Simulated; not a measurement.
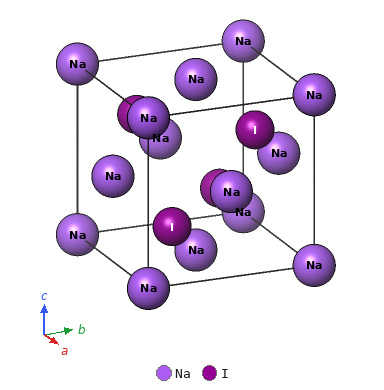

View slightly off an axis, drawn as a spheres-only model. The edges of the conventional unit cell are marked.

NaI, zinc blende (sphalerite type), space group F-43m (No. 216), a = 7.086 Å, b = 7.086 Å, c = 7.086 Å, α = 90.00°, β = 90.00°, γ = 90.00°. It goes back to a structure type filled with these elements by a generator (whether the compound takes this form wasn't checked). Earlier steps of the study may have refined or changed the cell and positions. It was run through an electronic-structure code as a DFT input.

This one geometry was computed with an electronic-structure code (DFT, plane waves, PAW) at three levels of theory: HSE06, PBEsol and r2SCAN. It was relaxed beforehand with r2SCAN.

Q: How does the band gap change with the level of theory?

A: PBEsol: a gap of 3.73 eV, direct; r2SCAN: a gap of 4.42 eV, direct; HSE06: a gap of 4.81 eV, direct.

Q: Collect the results in a table.

A:
| level | cutoff (eV) | k-mesh of the run's cell | gap (eV) | pressure (GPa) |
| --- | --- | --- | --- | --- |
| HSE06 | 420 | 4×4×4 | 4.81 | 0.2 |
| PBEsol | 420 | 4×4×4 | 3.73 | -0.1 |
| r2SCAN | 500 | 4×4×4 | 4.42 | 0.0 |

Gaps are taken on the k-mesh, the band path or extra points of each run.

Wall times with 2 atoms in the input: PBEsol single point, 1.8 s; r2SCAN single point, 5.9 s; HSE06 single point, 49 s. They ran on 4 threads (processor not recorded). Launch command: `dft run input.yaml --threads 4 --pin off --max-ram 3686MiB --backend cpu --events-out ev --progress --plain --runs-dir out`. The times give a sense of scale, and aren't a controlled comparison. The program was a development build.
